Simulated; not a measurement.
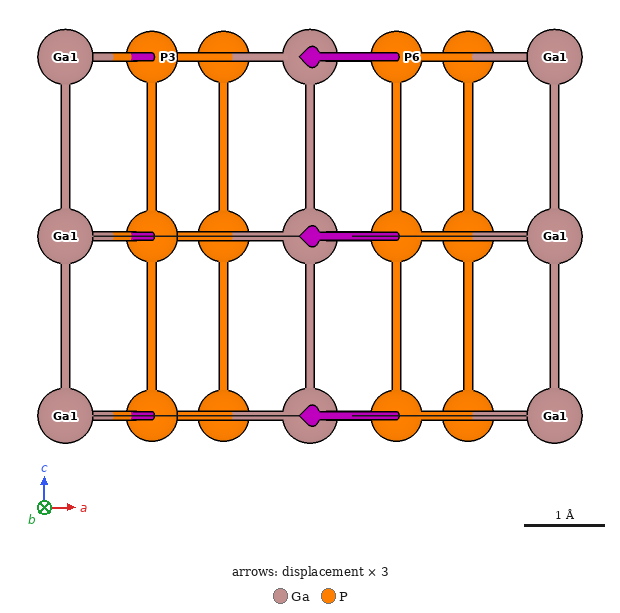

A relaxation of crystalline GaP2 (a generated structure, set up in P4/mbm) (coarse preliminary run). The starting structure is drawn; purple arrows show the displacements (the part carried along by the change of the cell is left out), 3 times their true length.

The picture is a ball-and-stick view of the cell of the calculation, repeated 1 × 1 × 2 with one cell outlined, seen along the b axis.

Method: DFT PBE, scalar-relativistic, plane waves, PAW. (plane-wave cutoff 420 eV; k-point mesh 4 × 4 × 8; occupations gaussian; smearing width 0.1 eV; no spin polarisation; cell and atoms relaxed; force threshold 0.04 eV/Å; at most 70 steps)

Q: What happened in the run?

A: After 7 accepted moves (10 points after the start) the energy has fallen by 5.060 eV per cell of the calculation. Largest force component: 1 eV/Å at the start, 0.0005 eV/Å at the end. Pressure: 35.84 GPa at the start and 0.05 GPa at the end. The line search rejected the trial step at point 5 of the run, counted from 0. At 2 points the geometry stayed and the basis and grid were re-selected for the new cell (energy shift of 33.8 meV per cell of the calculation at most each time). The largest moves relative to the cell, 0.58 Å, are those of P atoms. Ga stays in place. The volume changes by +29.9 %, with a = b 6.156 → 6.595 Å (+7.1 %), c 2.257 → 2.556 Å (+13.2 %). Among the contacts that change: P–P 3.078 → 2.136 Å, Ga–P 2.268 → 2.652 Å, P–P 2.257 → 2.556 Å, Ga–Ga 2.257 → 2.556 Å. New near contacts form: P–P (3.08 → 2.14 Å). Bond angles that change, for instance: Ga–P–Ga 147.4° → 123.1°. The space group stays P4/mbm (No. 127).

Timing: the PBE cell relaxation behind this (6 atoms in its input) needed 88 s of wall time on one thread of Intel Xeon at 2.7 GHz, with a peak memory of 0.43 GiB. Command: `dft run input.yaml --threads 1 --pin off --max-ram 2560MiB --backend cpu --events-out ev --progress --plain --runs-dir out`. The host was shared, so the time is rough. The program was a development build.
